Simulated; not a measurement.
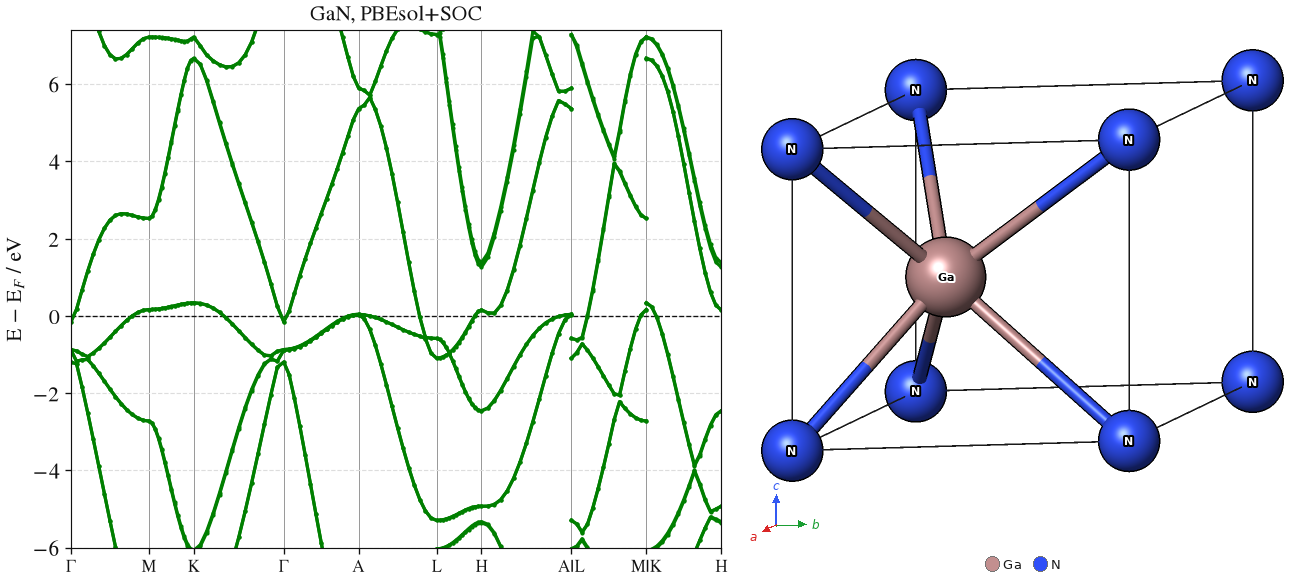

Band structure, beside the structure. Energies are counted from the Fermi level.

System: GaN, space group P-6m2, 2 atoms in the cell; a = 2.981 Å, c = 2.683 Å (hexagonal axes).

Computed with an electronic-structure code: PBEsol, built-in PAW, spin-orbit coupling, no magnetisation, 7×7×7 k mesh, 420 eV cutoff, Fermi-Dirac smearing of 0.05 eV.

Is there a gap at the Fermi level?

A metal: bands cross the Fermi level along this path.

The PAW data sets were made with another functional. A semilocal functional can make such a compound a metal by letting its bands overlap. The k mesh is thin for a metal, so its Fermi level is uncertain by some hundredths of an eV. The cell is at −6 GPa in this functional. The usual form of GaN is wurtzite. Bands are joined in order of energy, so crossings between the computed points show as kinks or gaps.

The PBEsol band structure with spin-orbit coupling behind this (2 atoms in its input) took 8.9 s on 2 threads of Intel Xeon at 2.7 GHz, with a peak memory of 0.4 GiB. The host was shared, and the program was a development build.
